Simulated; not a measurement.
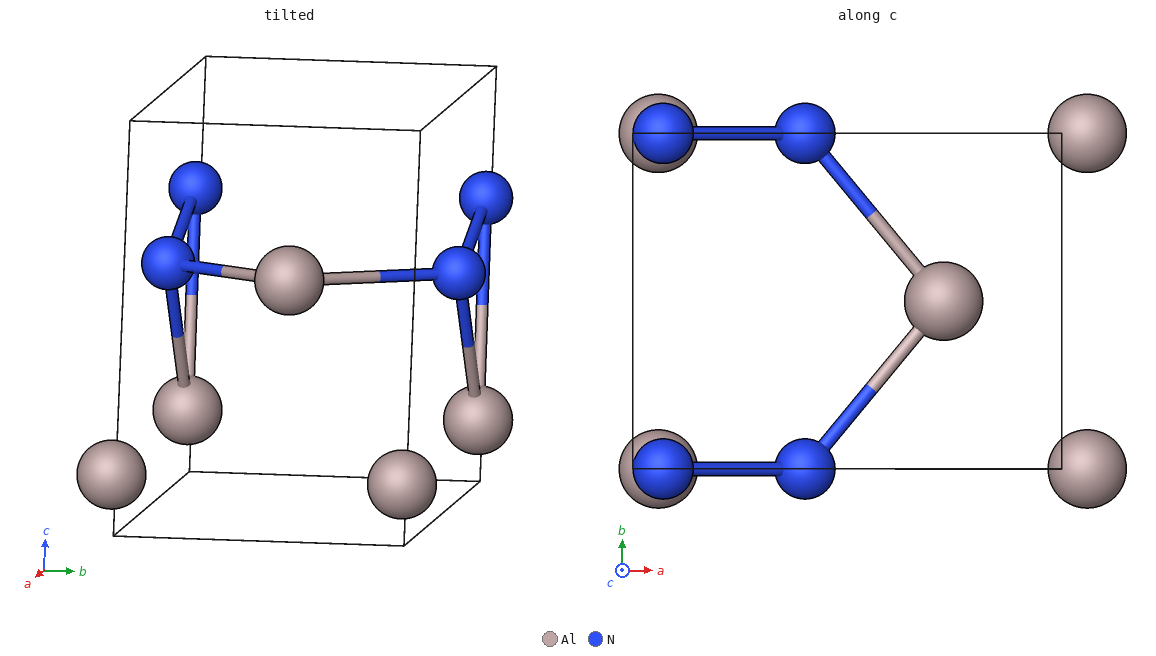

This ball-and-stick model is shown slightly off an axis and along the c axis. Atoms at the boundary of the conventional unit cell (the box) are drawn once for each face, edge or corner they touch. Cell: a = 3.89 Å, b = 2.98 Å, c = 4.18 Å, α = 90.00°, β = 101.67°, γ = 90.00°.

The initial geometry was a structure type filled with these elements by a generator (whether the compound takes this form wasn't checked). Earlier steps of the study may have refined or changed the cell and positions. It was run through an electronic-structure code as a DFT input.

Question: Describe the crystal.

Answer: The structure is one of AlN. It belongs to space group Pm (No. 6) and has a primitive monoclinic lattice. Content of the cell: 2 Al, 2 N (Z = 2). Al takes two kinds of site: 1a with three N at about 1.9 to 2.2 Å; 1b with four N in a distorted square planar arrangement at about 1.9 to 2.0 Å. N takes two kinds of site: 1a with four Al and one N (about 1.9 to 2.2 Å to Al, 1.5 Å to N); 1a with three Al and one N (about 1.9 Å to Al, 1.5 Å to N). The bonds build a three-dimensional framework.

Calculation details: unnamed code, DFT PBE, scalar-relativistic, plane waves, PAW; a kinetic-energy cutoff of 420 eV, k-points about 0.14 Å⁻¹ apart, Gaussian smearing of 0.1 eV, no spin polarisation.

Question: What is the band gap, if any?

Answer: No gap: in this calculation bands cross the Fermi level.

Question: How are the electrons shared out in a Bader analysis?

Answer: Al +1.14 to +2.21 e; N -1.72 to -1.62 e.

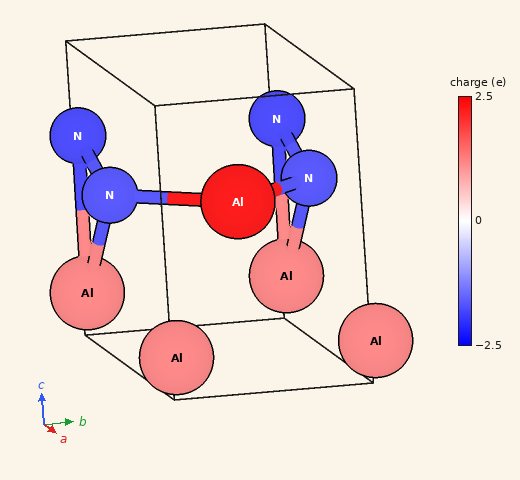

The atoms coloured by those charges. The run's cell of 4 atoms is drawn, so axes and origin can differ from the first picture.

Question: Do the forces and the stress vanish for this geometry?

Answer: Yes. All forces vanish to within 0.01 eV/Å. The pressure is 0.0 GPa, close to zero.

Cost: the PBE single point behind this (4 atoms in its input) took 3.5 min (wall time) on one thread of Arm Neoverse V1, with a peak memory of 0.88 GiB. Command: `dft run input.yaml --threads 1 --pin off --max-ram 2560MiB --backend cpu --events-out ev --progress --plain --runs-dir out`. The host was shared, and the program was a development build.
